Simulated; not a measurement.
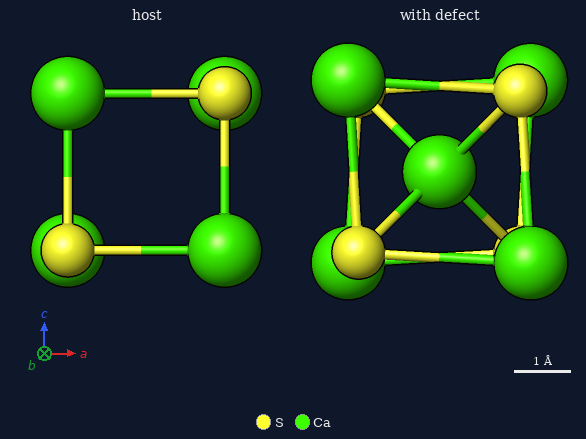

Left: perfect CaS. Right: the same region with one point defect, after relaxing the atoms in a supercell of 64 sites. Style: ball-and-stick. Shown: the atoms within 4.6 Å of one point, in a slice 4.2 Å thick across the line of sight, along the b axis.

These are results of DFT, PBEsol, PAW, plane waves, not measurements. Settings: plane-wave cutoff 420 eV; k-point mesh 1 × 1 × 1; mesh shifted by (0.25, 0.25, 0.25); collinear spin. Fermi-Dirac smearing of 0.01 eV. The axes drawn are those of the host's conventional cell.

### What kind of defect was made?

An extra calcium atom is put between the host's atoms (an interstitial).

The charge state of the cell is 0.

### What does the relaxation do around it?

The Ca atom starts at a place that has, in the undisturbed host, about 4 Ca at 2.44 Å, 4 S at 2.44 Å around it and ends with 4 S at 2.51 Å, 4 Ca at 2.84 Å. Of the host's atoms, a calcium atom moves furthest from its site, by 0.40 Å. The cell's net moment is 1.97 μB.

The run behind this (65 atoms in its input, 3 SCF iterations) took 4.9 s of wall time on one NVIDIA GB200 GPU, with 8 threads of Arm Neoverse V2. The machine was shared, so the time is rough. The program was a development build.
